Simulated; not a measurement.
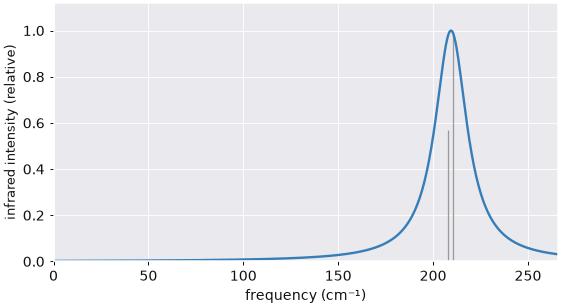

The figure shows the infrared spectrum of the zone-centre phonons for ZnSe, space group P6_3mc (No. 186) (cell built by us, not taken from a database). Lines are broadened by Lorentzians of 20 cm⁻¹ full width; the spectrum is scaled to its strongest line. These are zero-field (TO) frequencies; inactive modes don't show.

Starting cell:
```xyz
4
Lattice="3.9775 0.0000 0.0000 -1.9887 3.4446 0.0000 0.0000 0.0000 6.5310" Properties=species:S:1:pos:R:3 pbc="T T T"
Zn    0.0000    2.2964    0.0033
Zn    1.9887    1.1482    3.2688
Se    0.0000    2.2964    2.4458
Se    1.9887    1.1482    5.7113
```

Calculation: perturbation theory at the zone centre of a relaxed insulator, optical modes (intensities summed over a level), dielectric tensors and Born charges, a negative frequency is imaginary, spin-unpolarised plane waves. Level: PBEsol.

- periodic directions: 3
- potentials: PAW
- wave cutoff: 420 eV
- k mesh: 6×6×4

Which are the strongest infrared lines?

Answer. The strongest infrared line is at 210.3 cm⁻¹, followed by 207.8 (57 % of it).

Keep in mind: response not fully shown to be converged on the k mesh.

A run of the PBEsol phonon calculation behind this took 4.1 min on 2 threads (processor not recorded). The program was a development build.
